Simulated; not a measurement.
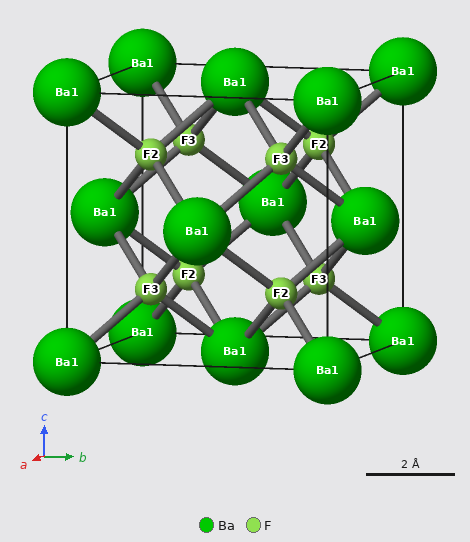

**Figure 1.** The structure (ball-and-stick view of the cell 4 times as large as that of the calculation, set on its symmetry axes, seen slightly off an axis; atoms are numbered from 1 in the order of the input). An atom can appear more than once, as a periodic image.

## Run report: BaF₂, single-point calculation

BaF₂ (3 atoms in the cell), computed with DFT, PBE, dispersion d4, plane waves, PAW, no spin polarisation.

The structure was built on a prototype by a generator; it need not be a known phase. Figures and captions count atoms from 1; the log counts them from 0 in places.

**The input**
```yaml
crystal:
  lattice:
    - [0.0, 3.1000485598, 3.1000485598]
    - [3.1000485598, 0.0, 3.1000485598]
    - [3.1000485598, 3.1000485598, 0.0]
  atoms:
    - { symbol: Ba, position: [0.0, 0.0, 0.0] }
    - { symbol: F, position: [0.25, 0.25, 0.25] }
    - { symbol: F, position: [0.75, 0.75, 0.75] }
basis:
  ecutwfc: 420
  ecutrho_ratio: 4
kpoints:
  mp_grid: { grid: [6, 6, 6] }
hamiltonian:
  xc: pbe
  dispersion: d4
scf:
  occupations: { method: tetrahedron }
output:
  forces: true
  stress: true
```

Hardware: 4 threads of Arm Neoverse V1, 24 GiB of memory available, shared host.

Launch command:
```bash
dft run input.yaml --threads 4 --pin off --max-ram 8192MiB --backend cpu --events-out ev --progress --plain --runs-dir out
```

**What the program printed**
```
Warning: output.forces, output.stress, relax.cell or npt_langevin: where a Kohn–Sham band that disperses or a degenerate level is filled in part under the method tetrahedron, the forces or the stress that this run publishes need not agree with its energy (scf.occupations.method in the input reference, under Limitations); prefer a smearing scheme for the forces or the stress
Engine: dft, aarch64-unknown-linux-gnu
Pseudopotentials: kind: paw
Pseudopotential: Ba, paw, valence charge 10, recommended cutoff 420 eV (normal), Ba.paw
Pseudopotential: F, paw, valence charge 7, recommended cutoff 420 eV (normal), F.paw
Functional definition: PBE
  parameter kappa = 0.804
  parameter beta = 0.06672455060314922
  exchange = pbe_x(kappa = kappa, mu = beta*pi^2/3)
  correlation = pbe_c(beta = beta)
Crystal: 3 atoms, lattice volume = 59.585 Å³
Basis set: ecut = 420 eV, 1211 PW (Γ), exchange–correlation on 60×60×60 points (8 copies of the dense FFT grid, shifted against one another)
Bands: 16, of which v1, the nominal top of the filled ones, is band 12 counted from 1 (11 counted from 0)
Symmetry: 48 space group operations
Space group: Fm-3m (ITA 225), of the structure as read, at distance tolerance 3.9e-5 Å
k-points: 16 of 216
Non-local potential: Ba, projectors of the file, l = 0: 3, l = 1: 2, l = 2: 2, l = 3: 2
Non-local potential: F, projectors of the file, l = 0: 2, l = 1: 2, l = 2: 1
PAW form: soft (Blöchl's): semilocal exchange-correlation on the pseudo side does not see the compensation charge
PAW one-centre angular grid: Ba, 194 points (default); XC on 64 Gauss nodes
PAW one-centre angular grid: F, 110 points (default); XC on 64 Gauss nodes
Initial density: superposition of atomic densities (neutral atoms: chi_scale 0, normalization atom), corrected by the library's trained network
Initial wavefunctions: pseudopotential atomic-orbital guess
Functional: x = pbe(κ = 0.804, μ = 0.2195149727645171), c = pbe(β = 0.06672455060314922)
SCF iter   1: F=—  HF=-7572.754830 eV  |F-HF|=—  |Δ(HF+E_count)|=         —  Δρ=6.61e-4  dr2=2.20e-4  ethr=1.77e-3  ⟨swp⟩=8.0  Hψ=1820  notcnv=0
preconditioner: auto → none  [insulator: Δε(μ)=6.844 eV  Ē_g=16.739 eV  n_scr=14 (ndim 8)  ℏωp=23.6 eV  f_vac=0.138  ε∞_Penn≈3.0]
SCF iter   2: F=—  HF=-7572.755450 eV  |F-HF|=—  |Δ(HF+E_count)|=   6.21e-4  Δρ=9.93e-4  dr2=4.00e-4  ethr=9.15e-7  ⟨swp⟩=3.6  Hψ=715  notcnv=0
SCF iter   3: F=—  HF=-7572.755396 eV  |F-HF|=—  |Δ(HF+E_count)|=   5.37e-5  Δρ=2.73e-4  dr2=3.15e-5  ethr=9.15e-7  ⟨swp⟩=2.9  Hψ=444  notcnv=0
SCF iter   4: F=—  HF=-7572.755569 eV  |F-HF|=—  |Δ(HF+E_count)|=   1.73e-4  Δρ=1.61e-4  dr2=1.35e-5  ethr=1.31e-7  ⟨swp⟩=3.7  Hψ=568  notcnv=0
SCF iter   5: F=—  HF=-7572.755567 eV  |F-HF|=—  |Δ(HF+E_count)|=   2.14e-6  Δρ=6.98e-5  dr2=2.36e-6  ethr=5.63e-8  ⟨swp⟩=3.1  Hψ=427  notcnv=0
SCF iter   6: F=—  HF=-7572.755567 eV  |F-HF|=—  |Δ(HF+E_count)|=   4.47e-7  Δρ=2.78e-5  dr2=4.02e-7  ethr=9.84e-9  ⟨swp⟩=2.3  Hψ=420  notcnv=0
SCF iter   7: F=-7572.755567 eV  HF=-7572.755567 eV  |F-HF|=2.77e-8  |Δ(HF+E_count)|=   1.02e-7  Δρ=7.69e-6  dr2=3.11e-8  ethr=4.17e-10  ⟨swp⟩=3.0  Hψ=1114  notcnv=0
SCF 1 converged in 7 iterations: F = -7572.755567 eV  dr2 = 3.11e-8
  greatest PAW one-centre occupation: 0.955 electrons in one spin orbital (limit 2), on the Ba atom at site 0 (counted from 0), in its partial waves of l = 0
```

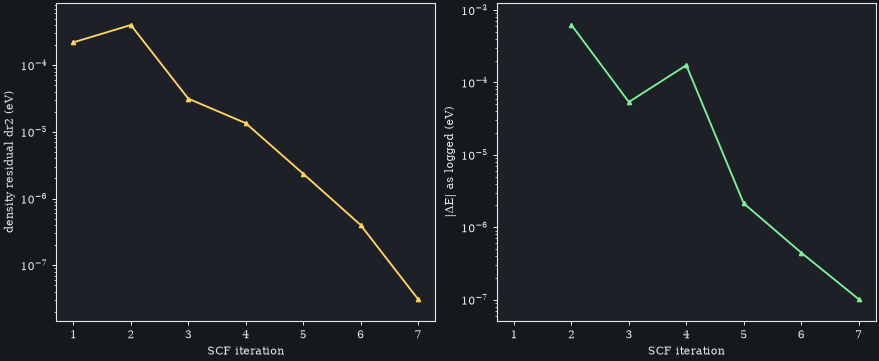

**Figure 2.** Convergence of the self-consistent field: density residual dr2 and size of the energy change against the SCF iteration. The residual falls almost steadily, with no more than small rises.

```
SCF converged after 7 iterations
Stability not checked: this state was not tested for a lower state beside it, because cold or Methfessel-Paxton smearing, or corrected tetrahedra, fill the levels in a way that the test cannot read (fill_not_monotonic; see scf.lower_state_search)
Free energy (F): -7572.755567 eV
Harris-Foulkes:  -7572.755567 eV  (|F-HF|=2.77e-8)
Internal energy: -7572.755567 eV  (E = F + TS)
E sigma→0 (E₀):  -7572.755567 eV
Fermi energy:    3.108699 eV
--- Per-component energies (eV) ---
  E_band       = -101.601263
  E_kinetic    = 583.814159
  E_local      = -1550.070504  (includes V_loc(G=0)·N_el)
  E_nonlocal   = 203.535453
  E_hartree    = 585.980676
  E_xc         = -330.125271
  E_vxc        = -343.236605  (∫ρ·V_xc dr)
  E_paw        = -5626.601313  (= ΣΔE_a)
  E_vpaw       = -167.602081  (= ΣTr[D̂ρ^β])
  E_aug_tail   = 0.004137  (compensation charges beyond the density's cutoff)
  E_ewald      = -1438.941679
  E_disp       = -0.351225  (pairwise vdW)
  E_smearing   = -0.000000  (= −TS)
  E_closure    = -0.000000  (closes the sum)
  Σ components = -7572.755567   (vs F -7572.755567, Δ=0.00e0)
--- Forces (eV/Å), atoms counted from 1 ---
  atom   1  Ba    -0.00000000     0.00000000     0.00000000
  atom   2  F     -0.00000000     0.00000000     0.00000000
  atom   3  F      0.00000000    -0.00000000    -0.00000000
  max |Σ_I F_I| component: 4.63e-18 eV/Å
--- Stress (GPa, compression-positive) ---
        0.306854      -0.000000      -0.000000
       -0.000000       0.306854      -0.000000
        0.000000       0.000000       0.306854
  P = ⅓ Tr σ = 0.3069 GPa (3.069 kbar)
--- Band table (eV; the first three rows and the last of 16) ---
  k-point 0: bands = ["-19.8485", "-15.8025", "-15.7356", "-4.6841", "-4.6841", "-4.6841", "1.6532", "1.6532", "1.6532", "3.0331", "3.0331", "3.0331", "9.9594", "12.3997", "12.3997", "14.5874"]
  k-point 1: bands = ["-19.7969", "-15.8311", "-15.7968", "-4.7329", "-4.7260", "-4.7260", "1.7638", "1.7638", "1.9275", "2.8609", "3.0010", "3.0010", "10.5530", "12.3728", "12.3728", "14.2468"]
  k-point 2: bands = ["-19.6876", "-15.9623", "-15.8519", "-4.8162", "-4.8064", "-4.8064", "1.9673", "1.9673", "2.4723", "2.5972", "2.9584", "2.9584", "11.6298", "12.3676", "12.3676", "13.4948"]
  k-point 15: bands = ["-19.5517", "-16.0666", "-15.9707", "-5.0931", "-4.9412", "-4.6636", "1.8276", "2.6185", "2.7778", "2.7902", "2.8122", "2.9334", "10.6300", "12.5984", "13.1868", "13.7318"]
```

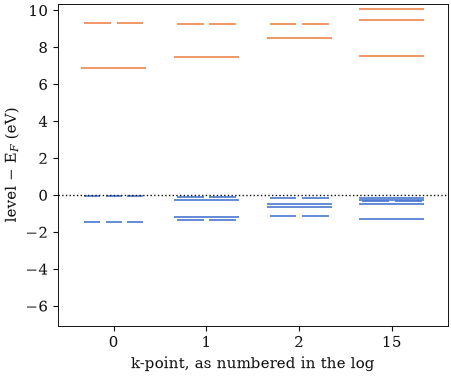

**Figure 3.** Kohn–Sham levels near the Fermi level (dotted) at the few k-points that the log prints; levels within 0.02 eV of each other stand side by side. Among these points the highest filled and lowest empty levels are 6.93 eV apart; the gap on the full mesh, 6.85 eV, has an edge at a point that isn't printed.

**Results in brief**

```csv
quantity,value
outcome,converged
space group (tolerance 0.01 Å),Fm-3m (225)
electrons treated,24
free energy,−7572.7556 eV
Fermi energy,3.109 eV
gap on the k-point mesh,6.85 eV
pressure,0.31 GPa
largest force (length of the vector),under 0.001 eV/Å
wall time,0.53 s (CPU time 1.6 s)
peak memory,0.31 GiB
```

**Notes**

Settings chosen away from the usual ones: hamiltonian.dispersion = "d4", scf.occupations.width = null, scf.occupations.method = "tetrahedron".
